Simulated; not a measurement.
# Au (P-1): convergence with k mesh

Aim: find how far k mesh must go before the results for Au settle, at PBE. This setting moves, with any that are tied to it; all else stays.

All numbers are computed with an electronic-structure code; they aren't measurements. Logs are shortened: lines on timing, memory, paths and dates and some standing lists are left out, and cuts for length are marked.

**1. The cell of the first run**

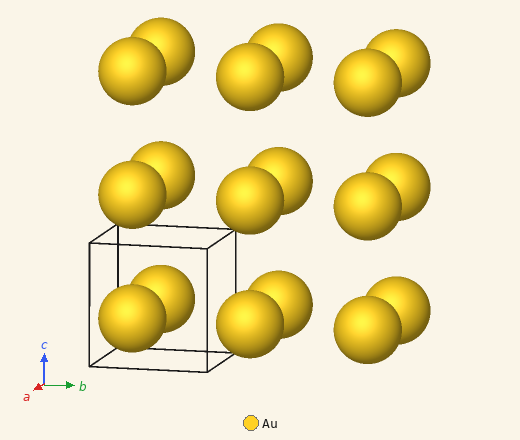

The structure, seen slightly off an axis (gold amber).

The cell was built by a generator and needn't be a form met in nature.

The cell isn't the ideal one: cell strained at random at fixed volume.

**2. With k mesh 3 × 3 × 3**

File input.yaml:

```yaml
crystal:
  lattice:
    - [2.807319, -0.043347, -0.000852]
    - [-0.043347, 2.663496, -0.024098]
    - [-0.000852, -0.024098, 2.777436]
  atoms:
    - { symbol: Au, position: [0.489422, 0.483415, 0.489852] }
hamiltonian:
  xc: pbe
  pseudopotentials: { kind: nc, accuracy: standard }
kpoints:
  mp_grid: { grid: [3, 3, 3] }
scf:
  occupations: { method: fermi_dirac, width: 0.1 }
output:
  forces: true
  stress: true
  eigenvalues: true
```

Potentials or basis: PseudoDojo standard (PBE files).

The run is started by

```console
dft run input.yaml --threads 2 --pin off --max-ram 5632MiB --backend cpu --events-out ev --progress --plain --runs-dir out
```

It took 0.54 s on 2 threads of Arm Neoverse V1, shared host; peak memory 0.24 GiB.

Results:

* Free energy: -4032.0307 eV
* Pressure: 4.5 GPa
* Band gap on the k mesh: none (metal or under the smearing width)

**3. With k mesh 4 × 4 × 4**

Edit input.yaml of step 2 so:

```diff
@@ -11,3 +11,3 @@
 kpoints:
-  mp_grid: { grid: [3, 3, 3] }
+  mp_grid: { grid: [4, 4, 4] }
 scf:
```

Potentials or basis: PseudoDojo standard (PBE files).

The run is started by

```console
dft run input.yaml --threads 2 --pin off --max-ram 5632MiB --backend cpu --events-out ev --progress --plain --runs-dir out
```

Run time: 1.3 s. Hardware: 2 threads of Arm Neoverse V1, shared host; peak memory 0.27 GiB.

What came out:

```yaml
Free_energy: -4032.6397 eV
Pressure: -1.5 GPa
Band_gap_on_the_k_mesh: none (metal or under the smearing width)
```

**4. With k mesh 5 × 5 × 5**

Edit input.yaml of step 3 so:

```diff
@@ -11,3 +11,3 @@
 kpoints:
-  mp_grid: { grid: [4, 4, 4] }
+  mp_grid: { grid: [5, 5, 5] }
 scf:
```

The run is started by

```console
dft run input.yaml --threads 2 --pin off --max-ram 5632MiB --backend cpu --events-out ev --progress --plain --runs-dir out
```

Run time: 1.9 s. Hardware: 2 threads of Arm Neoverse V1, shared host; peak memory 0.3 GiB.

Results:

```
Free energy            : -4032.3497 eV
Pressure               : 1.6 GPa
Band gap on the k mesh : none (metal or under the smearing width)
```

**5. With k mesh 5 × 6 × 6**

Edit input.yaml of step 4 so:

```diff
@@ -11,3 +11,3 @@
 kpoints:
-  mp_grid: { grid: [5, 5, 5] }
+  mp_grid: { grid: [5, 6, 6] }
 scf:
```

The run is started by

```console
dft run input.yaml --threads 2 --pin off --max-ram 5632MiB --backend cpu --events-out ev --progress --plain --runs-dir out
```

Run time: 3 s. Hardware: 2 threads of Arm Neoverse V1, shared host; peak memory 0.31 GiB.

What came out:

```yaml
Free_energy: -4032.4949 eV
Pressure: 0.3 GPa
Band_gap_on_the_k_mesh: none (metal or under the smearing width)
```

**6. With k mesh 7 × 7 × 7**

Edit input.yaml of step 5 so:

```diff
@@ -11,3 +11,3 @@
 kpoints:
-  mp_grid: { grid: [5, 6, 6] }
+  mp_grid: { grid: [7, 7, 7] }
 scf:
```

Potentials or basis: PseudoDojo standard (PBE files).

The run is started by

```console
dft run input.yaml --threads 2 --pin off --max-ram 5632MiB --backend cpu --events-out ev --progress --plain --runs-dir out
```

Run time: 5.4 s. Hardware: 2 threads of Arm Neoverse V1, shared host; peak memory 0.36 GiB.

Results (log left out):

```yaml
Free_energy: -4032.4720 eV
Pressure: 0.3 GPa
Band_gap_on_the_k_mesh: none (metal or under the smearing width)
```

**7. With k mesh 8 × 9 × 9**

Edit input.yaml of step 6 so:

```diff
@@ -11,3 +11,3 @@
 kpoints:
-  mp_grid: { grid: [7, 7, 7] }
+  mp_grid: { grid: [8, 9, 9] }
 scf:
```

The run is started by

```console
dft run input.yaml --threads 2 --pin off --max-ram 5632MiB --backend cpu --events-out ev --progress --plain --runs-dir out
```

Run time: 8.9 s. Hardware: 2 threads of Arm Neoverse V1, shared host; peak memory 0.45 GiB.

It converged, with:

```
Free energy            : -4032.5028 eV
Pressure               : 0.4 GPa
Band gap on the k mesh : none (metal or under the smearing width)
```

**8. With k mesh 11 × 11 × 11**

Edit input.yaml of step 7 so:

```diff
@@ -11,3 +11,3 @@
 kpoints:
-  mp_grid: { grid: [8, 9, 9] }
+  mp_grid: { grid: [11, 11, 11] }
 scf:
```

The run is started by

```console
dft run input.yaml --threads 2 --pin off --max-ram 5632MiB --backend cpu --events-out ev --progress --plain --runs-dir out
```

Run time: 18 s. Hardware: 2 threads of Arm Neoverse V1, shared host; peak memory 0.66 GiB.

Results (log left out):

- Free energy: -4032.4995 eV
- Pressure: 0.4 GPa
- Band gap on the k mesh: none (metal or under the smearing width)

**9. With k mesh 13 × 14 × 13**

Edit input.yaml of step 8 so:

```diff
@@ -11,3 +11,3 @@
 kpoints:
-  mp_grid: { grid: [11, 11, 11] }
+  mp_grid: { grid: [13, 14, 13] }
 scf:
```

Potentials or basis: PseudoDojo standard (PBE files).

The run is started by

```console
dft run input.yaml --threads 2 --pin off --max-ram 5632MiB --backend cpu --events-out ev --progress --plain --runs-dir out
```

Run time: 32 s. Hardware: 2 threads of Arm Neoverse V1, shared host; peak memory 0.97 GiB.

Results (log left out):

```yaml
Free_energy: -4032.4977 eV
Pressure: 0.4 GPa
Band_gap_on_the_k_mesh: none (metal or under the smearing width)
```

**10. With k mesh 15 × 16 × 16**

Edit input.yaml of step 9 so:

```diff
@@ -11,3 +11,3 @@
 kpoints:
-  mp_grid: { grid: [13, 14, 13] }
+  mp_grid: { grid: [15, 16, 16] }
 scf:
```

Potentials or basis: PseudoDojo standard (PBE files).

The run is started by

```console
dft run input.yaml --threads 2 --pin off --max-ram 5632MiB --backend cpu --events-out ev --progress --plain --runs-dir out
```

Output:

```text
Warning: RAYON_NUM_THREADS=2 ignored (pool sized by the plan → 2); use --threads N
Engine: dft, aarch64-unknown-linux-gnu
Pseudopotentials: kind: nc
Pseudopotential: Au, nc, valence charge 19, recommended cutoff 1034.032677 eV (normal), Au.nc.paw (PseudoDojo's, or run here from an input of PseudoDojo's; its table is named by hamiltonian.pseudopotentials.accuracy)
Functional definition: PBE
  parameter kappa = 0.804
  parameter beta = 0.06672455060314922
  exchange = pbe_x(kappa = kappa, mu = beta*pi^2/3)
  correlation = pbe_c(beta = beta)
Crystal: 1 atoms, lattice volume = 20.761 Å³
Basis set: ecut = 1034.032677 eV, 1567 PW (Γ), exchange–correlation on 60×60×60 points (8 copies of the dense FFT grid, shifted against one another)
Bands: 14, of which v1, the nominal top of the filled ones, is band 10 counted from 1 (9 counted from 0)
Symmetry: 2 space group operations
Space group: P-1 (ITA 2), of the structure as read, at distance tolerance 2.7e-5 Å
k-points: 1922 of 3840
Non-local potential: Au, projectors of the file, l = 0: 2, l = 1: 2, l = 2: 2, l = 3: 1
Initial density: superposition of atomic densities (chi_scale 0.1, normalization cell)
Initial wavefunctions: pseudopotential atomic-orbital guess
Functional: x = pbe(κ = 0.804, μ = 0.2195149727645171), c = pbe(β = 0.06672455060314922)
SCF iter   1: F=—  HF=-4032.753695 eV  |F-HF|=—  |Δ(HF+E_count)|=         —  Δρ=6.99e-2  dr2=9.44e-1  ethr=3.10e-3  ⟨swp⟩=7.7  Hψ=199295  notcnv=0
preconditioner: auto → none  [metal: Δε(μ)=0.003 eV  Ē_g=14.334 eV  σ=0.100 eV  W_gap=0.01  n_scr=6 (ndim 8)  ℏωp=27.0 eV  f_vac=0.013  D(μ)=0.51/eV (n_scr^D=0)  sad-step TF]
SCF iter   2: F=—  HF=-4032.523620 eV  |F-HF|=—  |Δ(HF+E_count)|=   2.30e-1  Δρ=2.53e-2  dr2=1.22e-1  ethr=3.10e-3  ⟨swp⟩=3.2  Hψ=59777  notcnv=0  defer=264
SCF iter   3: F=—  HF=-4032.496282 eV  |F-HF|=—  |Δ(HF+E_count)|=   2.73e-2  Δρ=4.79e-3  dr2=3.52e-3  ethr=6.40e-4  ⟨swp⟩=3.3  Hψ=45732  notcnv=0  defer=264
SCF iter   4: F=—  HF=-4032.496604 eV  |F-HF|=—  |Δ(HF+E_count)|=   3.22e-4  Δρ=9.56e-4  dr2=9.27e-5  ethr=1.85e-5  ⟨swp⟩=2.4  Hψ=41453  notcnv=0  defer=264
SCF iter   5: F=—  HF=-4032.496601 eV  |F-HF|=—  |Δ(HF+E_count)|=   3.42e-6  Δρ=7.30e-5  dr2=3.48e-7  ethr=4.88e-7  ⟨swp⟩=2.4  Hψ=46905  notcnv=0  defer=264
SCF iter   6: F=-4032.496601 eV  HF=-4032.496601 eV  |F-HF|=2.05e-9  |Δ(HF+E_count)|=   1.86e-7  Δρ=8.86e-6  dr2=8.04e-9  ethr=5.26e-10  ⟨swp⟩=11.4  Hψ=180085  notcnv=0
SCF 1 converged in 6 iterations: F = -4032.496601 eV  dr2 = 8.04e-9
SCF converged after 6 iterations
Free energy (F): -4032.496601 eV
Harris-Foulkes:  -4032.496601 eV  (|F-HF|=2.05e-9)
Internal energy: -4032.485747 eV  (E = F + TS)
E sigma→0 (E₀):  -4032.491174 eV
Entropy (-TS):   -0.010854 eV (-10.854 meV/atom)
Fermi energy:    15.448787 eV
--- Per-component energies (eV) ---
  E_band       = -290.329541
  E_kinetic    = 1156.436568
  E_local      = -2728.154480  (includes V_loc(G=0)·N_el)
  E_nonlocal   = 68.475007
  E_hartree    = 860.501957
  E_xc         = -708.445823
  E_vxc        = -508.087088  (∫ρ·V_xc dr)
  E_ewald      = -2681.298976
  E_smearing   = -0.010854  (= −TS)
  E_closure    = 0.000000  (closes the sum)
  Σ components = -4032.496601   (vs F -4032.496601, Δ=0.00e0)
--- Forces (eV/Å), atoms counted from 1 ---
  atom   1  Au     0.00000000     0.00000000     0.00000000
  max |Σ_I F_I| component: 0.00e0 eV/Å
--- Stress (GPa, compression-positive) ---
       -4.471293      -0.397380      -0.005392
       -0.397380       8.330980      -0.202481
       -0.005392      -0.202481      -2.591897
  P = ⅓ Tr σ = 0.4226 GPa (4.226 kbar)
--- Band table (eV; the first three rows and the last of 1922) ---
  k-point 0: bands = ["-89.4097", "-40.6687", "-40.6684", "-40.6532", "7.7026", "9.7241", "10.0226", "13.9077", "14.1054", "14.1527", "28.5143", "28.9147", "30.6042", "33.9445"]
  k-point 1: bands = ["-89.4095", "-40.6756", "-40.6678", "-40.6527", "7.7910", "9.7588", "10.0741", "13.8468", "14.0988", "14.1098", "28.1409", "28.6648", "30.7507", "34.3628"]
  k-point 2: bands = ["-89.4087", "-40.6953", "-40.6663", "-40.6512", "8.0384", "9.8400", "10.2600", "13.6778", "13.9487", "14.1225", "26.5313", "29.0984", "31.1774", "34.5562"]
  k-point 1921: bands = ["-89.4029", "-40.8239", "-40.6626", "-40.6521", "9.6780", "10.2963", "12.4054", "12.7676", "14.1380", "15.1570", "17.4495", "31.8131", "33.0729", "33.8531"]
```

Run time: 52 s. Hardware: 2 threads of Arm Neoverse V1, shared host; peak memory 1.4 GiB.

What came out:

```
Free energy            : -4032.4966 eV
Pressure               : 0.4 GPa
Band gap on the k mesh : none (metal or under the smearing width)
```

**11. Summary**

| k mesh | energy less the tightest run, at zero smearing (meV/atom) | pressure (GPa) | SCF cycles | CPU time (s) | peak memory (GiB) |
| --- | --- | --- | --- | --- | --- |
| 3 × 3 × 3 | 487.80 | 4.54 | 6 | 0.99 | 0.24 |
| 4 × 4 × 4 | -140.65 | -1.52 | 7 | 2.5 | 0.27 |
| 5 × 5 × 5 | 150.50 | 1.60 | 6 | 3.6 | 0.3 |
| 5 × 6 × 6 | 4.19 | 0.26 | 7 | 5.9 | 0.31 |
| 7 × 7 × 7 | 24.68 | 0.29 | 7 | 11 | 0.36 |
| 8 × 9 × 9 | -6.51 | 0.42 | 6 | 18 | 0.45 |
| 11 × 11 × 11 | -3.30 | 0.40 | 6 | 35 | 0.66 |
| 13 × 14 × 13 | -1.47 | 0.42 | 6 | 63 | 0.97 |
| 15 × 16 × 16 | 0.00 | 0.42 | 6 | 100 | 1.4 |

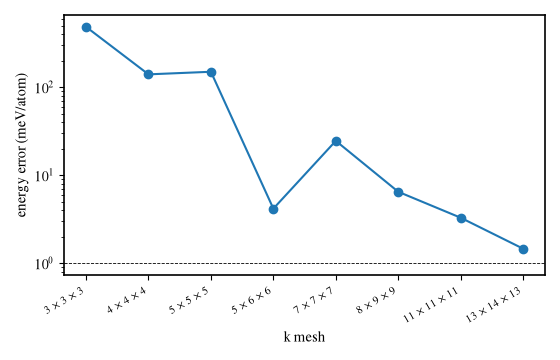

Size of the energy error against the tightest run, which is left out; errors under 0.01 meV/atom are drawn at 0.01, and the dashed line marks 1 meV/atom.

Against the tightest run, the pressure stays within 0.1 GPa from 8 × 9 × 9 on. Not settled before the last step: the energy (to 1 meV/atom). Meshes of other sizes hit other points, so gaps and Fermi surfaces needn't settle smoothly. The tightest run that finished is the yardstick and may itself not be fully converged.
